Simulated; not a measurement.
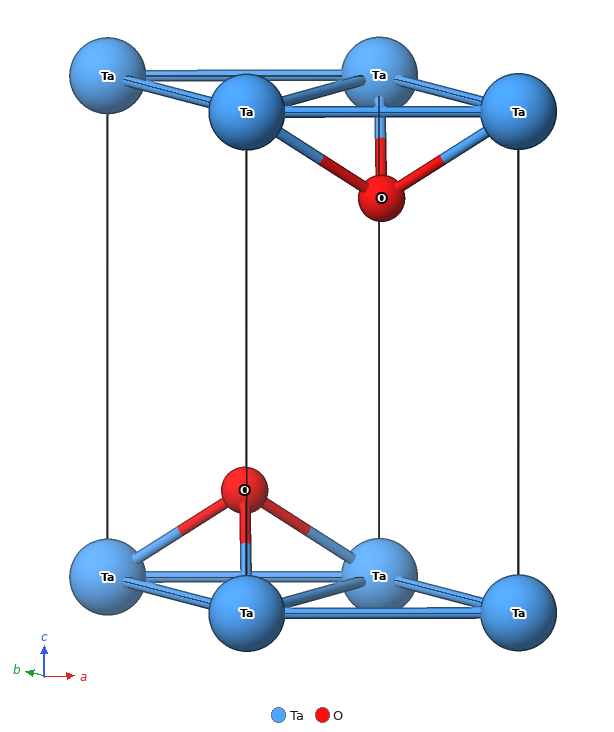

Drawn in the ball-and-stick manner and seen from a general direction. Thin lines show the conventional unit cell, with boundary atoms drawn in all their periodic places.

TaO₂, space group P-3m1 (No. 164), a = 3.04 Å, b = 3.04 Å, c = 5.69 Å, α = 90.00°, β = 90.00°, γ = 120.00°.

Results below were computed with DFT PBE, scalar-relativistic, plane waves, PAW; the settings were an energy cutoff of 420 eV, k-points about 0.20 Å⁻¹ apart, Gaussian smearing of 0.05 eV, collinear spins.

Question: What is the band gap, if any?

Answer: No gap: in this calculation bands cross the Fermi level.

Question: State the hydrostatic pressure.

Answer: The computed pressure is 0.0 GPa, close to zero.

The initial geometry was a structure type filled with these elements by a generator (whether the compound takes this form wasn't checked). Earlier steps of the study, as a rule a relaxation of our own, may have changed the cell and positions, so they can lie some per cent off the listed ones. It was run through an electronic-structure code as a DFT input.

Time and hardware: the PBE single point behind this (6 atoms in its input) needed 3.4 min of wall time on 2 threads of Arm Neoverse V2, with a peak memory of 2.2 GiB. The host was shared with other jobs. The program was a development build.
